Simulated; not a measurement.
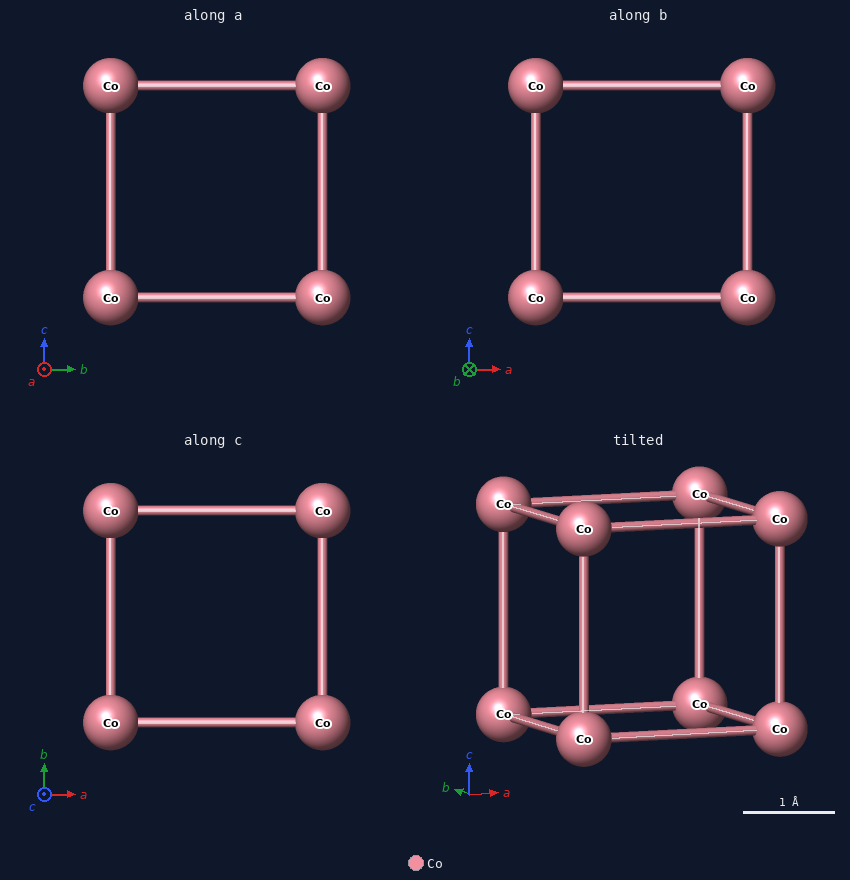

The image is a ball-and-stick drawing of a crystal, viewed along the a axis, along the b axis, along the c axis and slightly off an axis. The lines enclose the conventional unit cell; boundary atoms appear with their images.

Lattice parameters: a = 2.340 Å, b = 2.340 Å, c = 2.340 Å, α = 90.00°, β = 90.00°, γ = 90.00°.

**From the views, write a table of Wyckoff sites.**

Space group Pm-3m (No. 221).
```tsv
atom	site	x	y	z
Co	1a	0.0000	0.0000	0.0000
```

It goes back to a textbook structure type filled with this element (whether it is the usual form wasn't checked). The structure drawn was relaxed with the program, DFT PBE, scalar-relativistic, plane waves, PAW.

The PBE cell relaxation behind this took 43 s of wall time on one thread (processor not recorded). The program was a development build.
